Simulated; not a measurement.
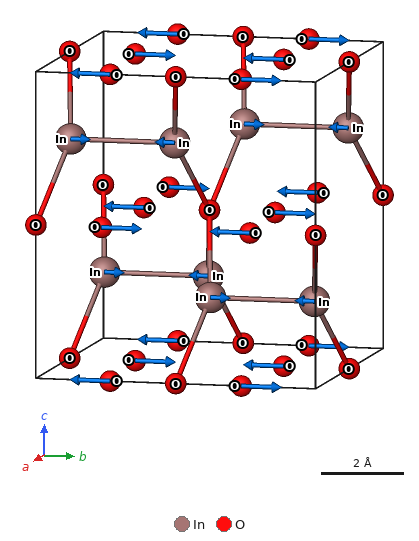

A relaxation of solid In2O3 (a generated structure, set up in F222) (coarse preliminary run). The starting structure is drawn; blue arrows show the displacements (the part carried along by the change of the cell is left out), at their true length.

A ball-and-stick model of the conventional cell (4 times the calculation's cell), seen slightly off an axis. Lengths and directions refer to the drawn axes.

Method: DFT PBE, scalar-relativistic, plane waves, PAW. Set-up: plane-wave cutoff 420 eV; k-point mesh 4 × 4 × 4; occupations gaussian; smearing width 0.1 eV; collinear spin; cell and atoms relaxed; force threshold 0.04 eV/Å; at most 70 steps.

### Atoms of which element are displaced furthest, and by how much?

Oxygen: up to 1.04 Å, against 0.52 Å for indium.

### Describe the change and its energy.

The energy falls by 1561 meV per atom in 26 accepted moves (32 points after the start). The largest force component goes from 2.2 to 0.012 eV/Å. The pressure goes from −0.87 to 0.08 GPa. The line search rejected the trial steps at points 20, 27 of the run, counted from 0. The SCF was repeated 4 times at an unchanged geometry on a basis and grid sized afresh for the cell, which shifted the energy by 67.4 meV per atom at most. The largest moves relative to the cell, 1.04 Å, are those of O atoms. Largest moves by element: O 1.04 Å, In 0.52 Å. The drawn cell changes as follows: a 6.833 → 5.164 Å (−24.4 %), b 7.092 → 11.771 Å (+66.0 %), c 7.632 → 5.165 Å (−32.3 %); the volume changes by −15.1 %. Among the contacts that change: O–O 1.663 → 3.799 Å, In–O 2.932 → 1.999 Å, In–In 2.637 → 3.338 Å, In–O 2.601 → 2.226 Å. New near contacts form: In–O (2.93 → 2.00 Å). Among the angles between lasting bonds that change: O–In–O 159.9° → 110.2°, In–O–In 159.9° → 110.2°, In–O–In 85.6° → 109.1°. The space group (tolerance 0.01 Å) goes from F222 (No. 22) to I-4m2 (No. 119). The program noted that the starting moments weren't kept. The run may lie on a higher electronic state than the lowest, so the end point isn't shown to be the ground-state structure. Cost: 3 min on 1 thread of Intel(R) Xeon(R) 6975P-C (Granite Rapids), with other jobs on the host, peak memory 0.46 GiB.
